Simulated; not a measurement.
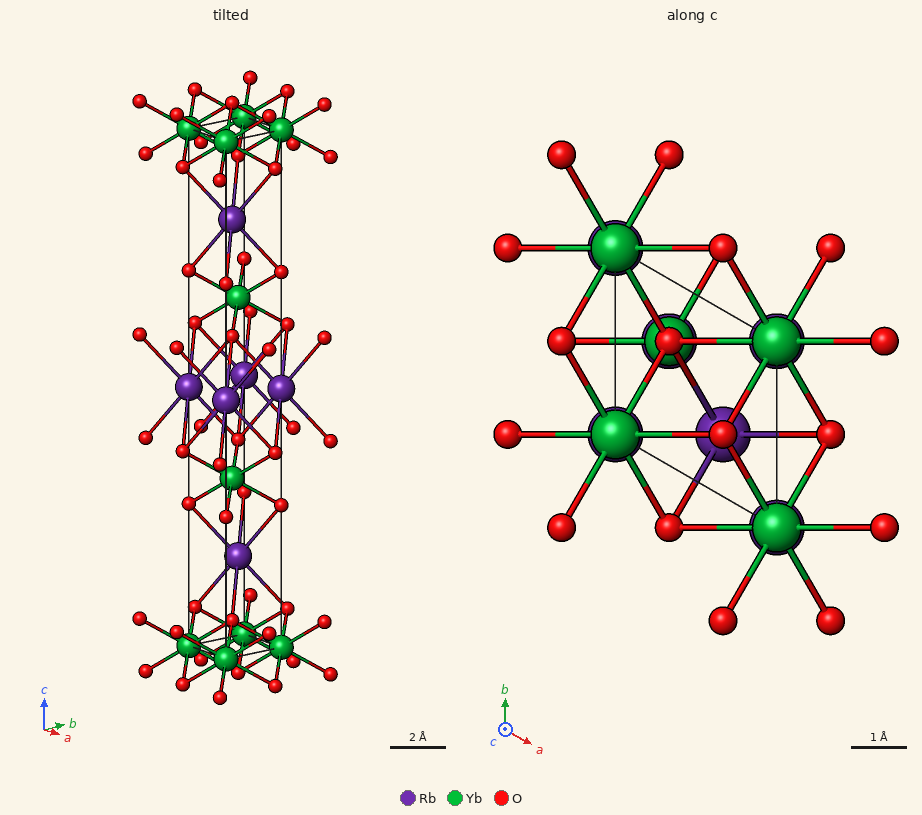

A ball-and-stick rendering, viewed slightly off an axis and along the c axis. The wireframe shows the conventional unit cell. Some atoms of the next cells are drawn as well.

RbYbO2, space group R-3m (No. 166), a = 3.41 Å, b = 3.41 Å, c = 19.22 Å, α = 90.00°, β = 90.00°, γ = 120.00°.

Results below were computed with an electronic-structure code, DFT PBE+U, scalar-relativistic, plane waves, PAW; the settings were a kinetic-energy cutoff of 420 eV, k-points about 0.27 Å⁻¹ apart, Gaussian smearing of 0.05 eV, U_eff = 6.00 eV on Yb f, collinear spins. The state is ferromagnetic, in a cell of 4 atoms.

Is the electronic structure metallic or gapped?

A semiconductor at this level, with a gap of 2.10 eV on the k-mesh (the true edges may lie between mesh points, so the gap can be somewhat smaller).

Which way would the volume go on relaxing?

The computed pressure is 3.9 GPa (compressed: it would expand).

The cell started as a structure type known for this compound. Earlier steps of the study may have refined or changed the cell and positions. A calculation with the program used it as input.

Cost: the PBE+U single point behind this (4 atoms in its input) took 28 s of wall time on 4 threads of Arm Neoverse V1, with a peak memory of 1.2 GiB. Command: `dft run input.yaml --threads 4 --pin off --max-ram 9216MiB --backend cpu --events-out ev --progress --plain --runs-dir out`. The host was shared with other jobs. The program was a development build.
